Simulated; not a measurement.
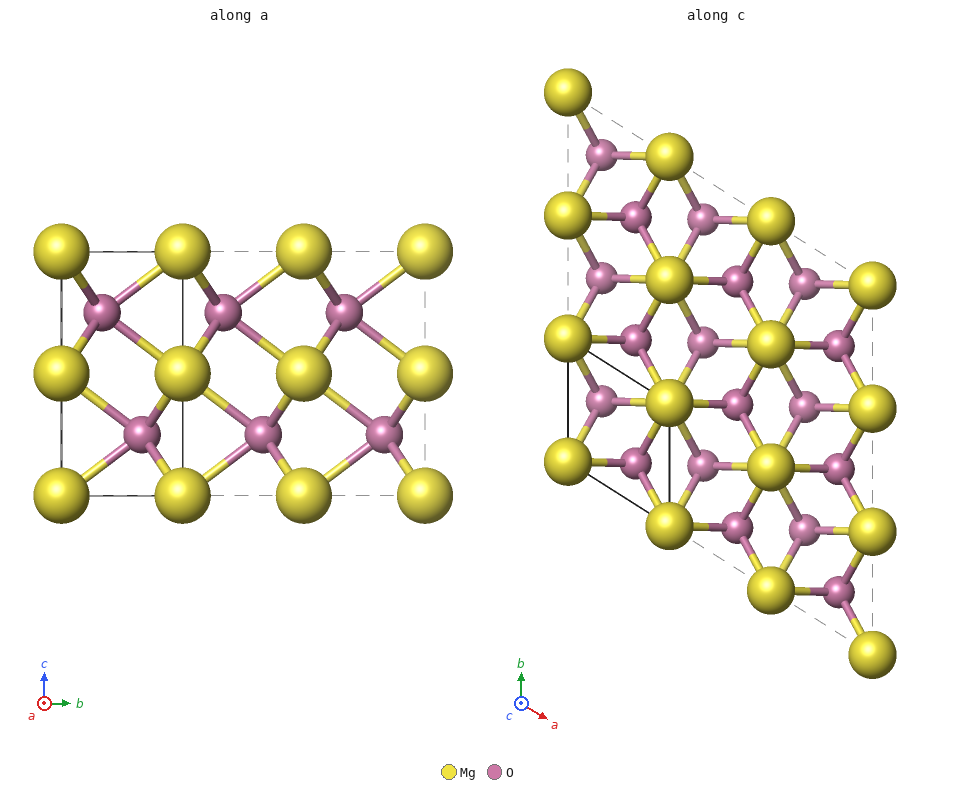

Crystal structure, ball-and-stick style, seen along the a axis and along the c axis. The solid frame is a single unit cell within a 3×3×1 block.

MgO, a = 2.92 Å, b = 2.99 Å, c = 5.09 Å, α = 90.00°, β = 90.00°, γ = 122.39°.

Method: DFT, r2SCAN, plane waves, PAW; plane waves to 500 eV, a 12×12×6 k-point grid, no spin polarisation.

How large a gap does the method give, if there is one?

Answer. An insulator at this level, with a gap of 5.19 eV, direct.

Which way would the volume go on relaxing?

Answer. The computed pressure is 0.5 GPa (compressed: it would expand). The stress isn't hydrostatic: its largest component is 7.6 GPa in size.

The initial geometry was a structure type filled with these elements by a generator (whether the compound takes this form wasn't checked). The cell was then strained or its atoms displaced on purpose. It went into a calculation with the program.

Timing: the r2SCAN single point behind this (4 atoms in its input) took 14 s of wall time on 4 threads of Arm Neoverse N1, with a peak memory of 0.58 GiB. The host was shared, so the time is rough. The program was a development build.
